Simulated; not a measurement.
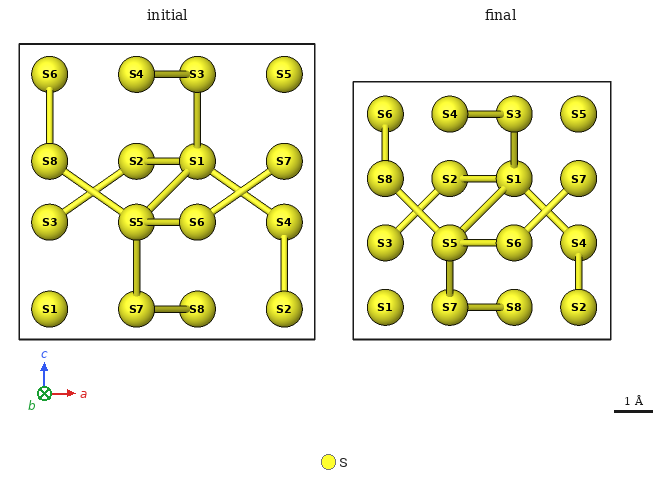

The structure of crystalline S (built on the Si_206 type) (coarse preliminary run) before (left) and after (right) a relaxation, at one scale.

A ball-and-stick model of the conventional cell (2 times the calculation's cell), seen along the b axis. Lengths and directions refer to the drawn axes.

Case: Si type (Ia-3, No. 206).

These are results of DFT PBE, scalar-relativistic, plane waves, PAW, not measurements. Set-up: plane-wave cutoff 420 eV; k-point mesh 4 × 4 × 4; occupations gaussian; smearing width 0.1 eV; no spin polarisation; cell and atoms relaxed; force threshold 0.04 eV/Å; at most 70 steps.

Summarise the run.

The largest moves relative to the cell, 0.26 Å, are those of 8 atoms (S1, S2, S3, S4 and others). S2 goes along [−1 −1 1]. The volume changes by −33.8 %, with a = b = c 7.883 → 6.870 Å (−12.8 %). Among the contacts that change: S1–S2 2.830 → 2.429 Å, S1–S5 2.812 → 2.973 Å. The space group (tolerance 0.01 Å) goes from Ia-3 (No. 206) to Ia-3d (No. 230). The energy falls by 520 meV per atom in 5 accepted moves (6 points after the start). Largest force component: 0.094 eV/Å at the start, 0.0029 eV/Å at the end. The pressure goes from −9.27 to 0.09 GPa. At 1 point the geometry stayed and the basis and grid were re-selected for the new cell (energy shift of 0.2 meV per atom at most each time).

The PBE cell relaxation behind this (8 atoms in its input) took 12 s on one thread (processor not recorded). The program was a development build.
